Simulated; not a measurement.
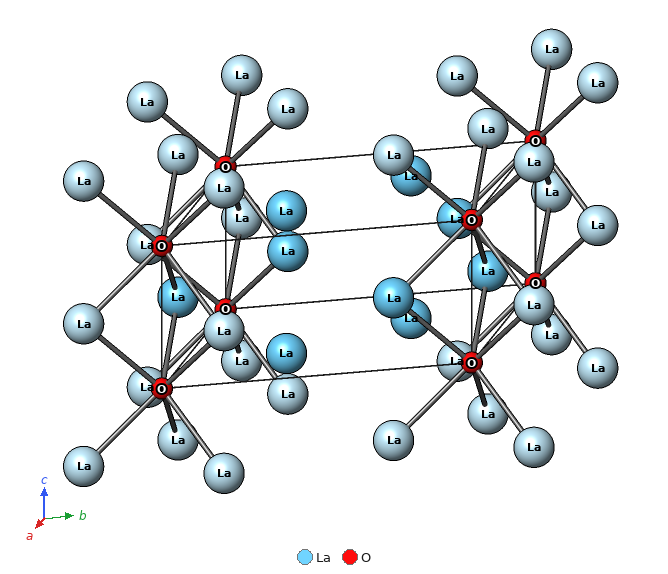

Drawn in the ball-and-stick manner and seen slightly off an axis. The conventional unit cell is outlined; an atom on or near a face, edge or corner is repeated at each equivalent position. Bonds that leave the box are completed with the atoms at their other ends, in fainter colours. Cell: a = 7.79 Å, b = 7.79 Å, c = 3.50 Å, α = 90.00°, β = 90.00°, γ = 120.00°.

The starting point was a structure type filled with these elements by a generator (whether the compound takes this form wasn't checked). Earlier steps of the study, as a rule a relaxation of our own, may have changed the cell and positions, so they can lie some per cent off the listed ones. It went into a calculation with the program.

What is this?

Its composition is La5O. The lattice is primitive hexagonal and the space group P-62m (No. 189). Content of the cell: 5 La, 1 O (Z = 1). O bonds to six La in a trigonal prismatic arrangement at about 2.6 Å. La takes two kinds of site: 3g with two O in a bent arrangement at about 2.6 Å; 2c with no bonds drawn. The bonds build La3O chains along [001]; some La atoms get no bond from the drawing's distance rule.

The numbers come from DFT PBE, scalar-relativistic, plane waves, PAW, using an energy cutoff of 420 eV, k-point mesh 6×6×12, Gaussian smearing of 0.1 eV, no spin polarisation.

How large a gap does the method give, if there is one?

No gap: in this calculation bands cross the Fermi level.

Give the Bader charge of each element.

La -0.18 to +0.58 e; O -1.38 e.

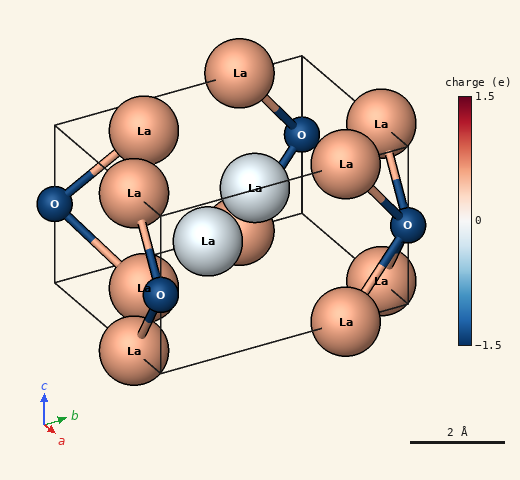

The atoms coloured by those charges. The run's cell of 6 atoms is drawn, so axes and origin can differ from the first picture.

Does the calculation find this structure at rest?

Yes. All forces vanish to within 0.01 eV/Å. The pressure is 0.0 GPa, close to zero.

Time and hardware: the PBE single point behind this (6 atoms in its input) took 6 min of wall time on one thread of Intel Xeon at 2.5 GHz (Skylake/Cascade Lake), with a peak memory of 0.89 GiB. The command was `dft run input.yaml --threads 1 --pin off --max-ram 2560MiB --backend cpu --events-out ev --progress --plain --runs-dir out`. The host was shared with other jobs. The program was a development build.
